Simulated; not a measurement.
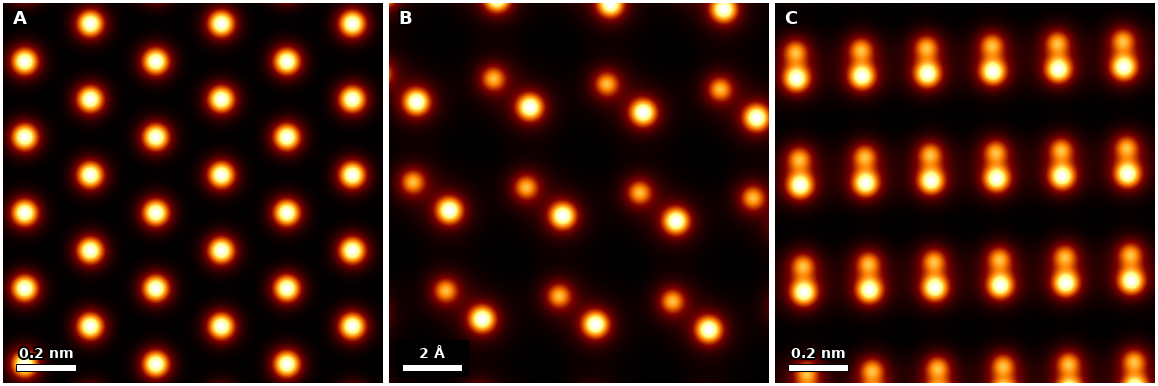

Three views of ErAs (F-43m, No. 216) along different zone axes. Simulated as the projected potential of neutral atoms (B = 0.3 Å²) blurred by a 0.50 Å probe, the thin-sample limit of integrated differential phase contrast. Model: the input geometry of a calculation; the starting structure was generated, so it need not be a known form of this composition.

Space group F-43m (No. 216). a = 6.339 Å, b = 6.339 Å, c = 6.339 Å, α = 90.00°, β = 90.00°, γ = 90.00°
| atom | site | symmetry | x | y | z |
| --- | --- | --- | --- | --- | --- |
| Er | 4a | -43m | 0.0000 | 0.0000 | 0.0000 |
| As | 4d | -43m | 0.2500 | 0.2500 | 0.7500 |

Match the panels to the zone axes [110], [111] and [211].

A is [111]: projected cell 2.59 × 2.59 Å, 120°, plane group p6mm. B is [110]: projected cell 3.88 × 3.88 Å, 109°, plane group cm. C is [211]: projected cell 2.24 × 3.66 Å, 90°, plane group pm.

Time and hardware: the PBEsol single point behind this (2 atoms in its input) needed 33 s (wall time) on 4 threads (processor not recorded). The program was a development build.
